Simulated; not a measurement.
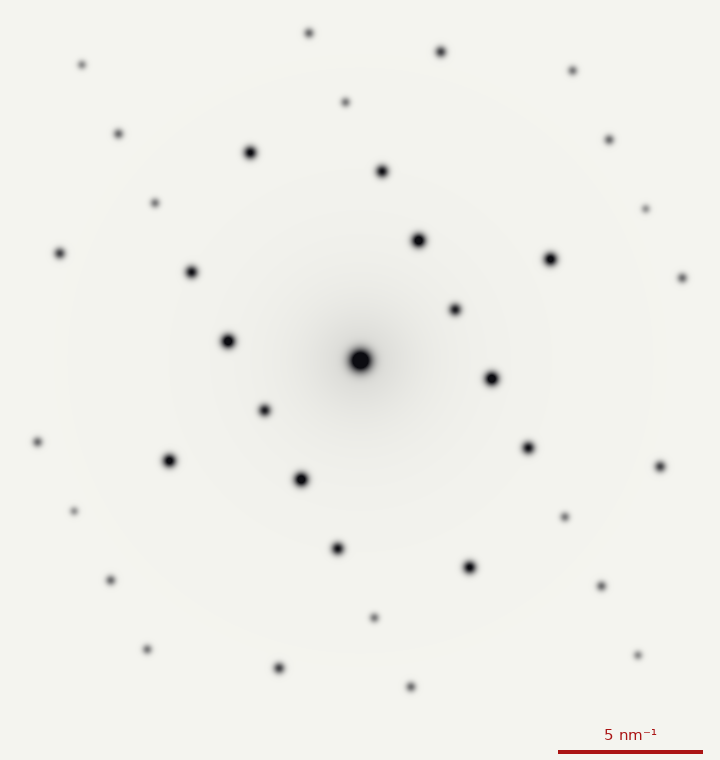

Kinematic zone-axis pattern, calculated for 200 keV electrons with B = 1 Å².

Candidate phases (model or computed cells):
A. Cr, space group P6/mmm (No. 191), a = 4.186 Å, c = 2.255 Å (hexagonal axes)
B. Ru, space group P6/mmm (No. 191), a = 4.239 Å, c = 2.664 Å (hexagonal axes)
C. Ni, space group P6/mmm (No. 191), a = 3.89 Å, c = 2.34 Å (hexagonal axes)
D. Bi, space group P6/mmm (No. 191), a = 5.58 Å, c = 3.30 Å (hexagonal axes)

### Which candidate gives this pattern, and along which zone?

Candidate B (Ru), along [100] or an equivalent direction. The spots form a rectangular net whose two shortest vectors correspond to d = 3.67 Å and 2.66 Å, 90.0° apart. They index as 0 1 0 (itself too weak to see) and 0 0 1; no zone of the other candidates with indices up to 3 has this net. Some points of the net are extinct or too weak to see.

Time and hardware: 4 timed runs behind this (inputs of 3 atoms) took 10 s to 2 min of wall time each, on 2 threads of various Arm Neoverse and Intel Xeon processors. The hosts were shared, so the times are rough. The program was a development build.
